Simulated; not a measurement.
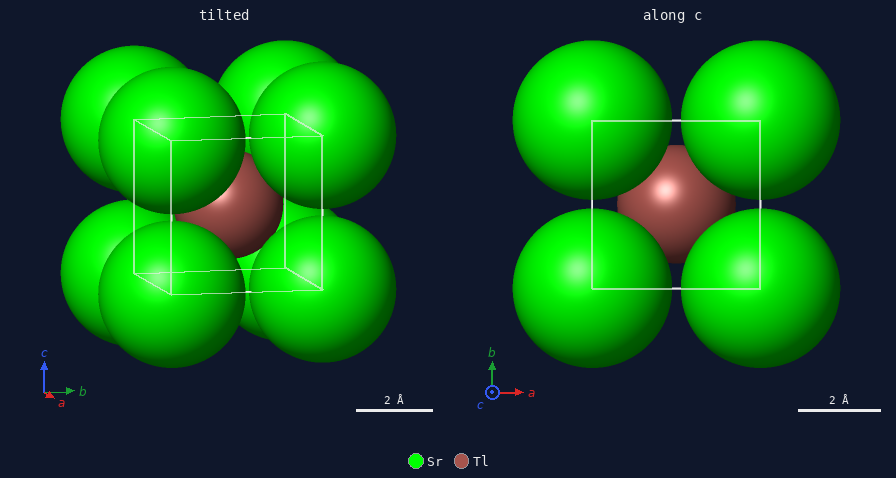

Drawn in the space-filling manner and seen slightly off an axis and along the c axis. The conventional unit cell is drawn as a box.

SrTl, caesium chloride (CsCl, B2) type, space group Pm-3m (No. 221), a = 4.111 Å, b = 4.111 Å, c = 4.111 Å, α = 90.00°, β = 90.00°, γ = 90.00°. Origin of the cell: a structure type known for this compound. Earlier steps of the study may have refined or changed the cell and positions. A calculation with the program used it as input.

This one geometry was computed with an electronic-structure code (DFT, plane waves, PAW) at five levels of theory: PBE, LDA, PBEsol, r2SCAN and PBE with spin-orbit coupling.

**Which level gives the highest pressure at this volume, and what does that say about its equilibrium volume?**

Highest: PBE (0.0 GPa) and PBE with spin-orbit coupling (-0.4 GPa), which points to the largest equilibrium volume. Lowest, with the smallest volume: LDA (-3.2 GPa). Levels within 0.5 GPa of each other can't be told apart.

**How does the band gap change with the level of theory?**

All levels give a metal.

**Collect the results in a table.**

| level | cutoff (eV) | k-mesh of the run's cell | gap (eV) | pressure (GPa) |
| --- | --- | --- | --- | --- |
| PBE | 420 | 8×8×8 | metal | 0.0 |
| LDA | 420 | 8×8×8 | metal | -3.2 |
| PBEsol | 420 | 8×8×8 | metal | -1.8 |
| r2SCAN | 500 | 8×8×8 | metal | -1.0 |
| PBE with spin-orbit coupling | 420 | 8×8×8 | metal | -0.4 |

Gaps are taken on the k-mesh, the band path or extra points of each run.

Wall time of the runs with 2 atoms in the input: LDA single point, 1.7 s; PBEsol single point, 1.8 s; r2SCAN single point, 4.5 s; PBE single point, 10 s; PBE single point with spin-orbit coupling, 12 s. They ran on 2 threads of Arm Neoverse V1. Launch command: `dft run input.yaml --threads 2 --pin off --max-ram 2662MiB --backend cpu --events-out ev --progress --plain --runs-dir out`. Each time covers all that its run computed. The hosts were shared, so the times are rough. The program was a development build.
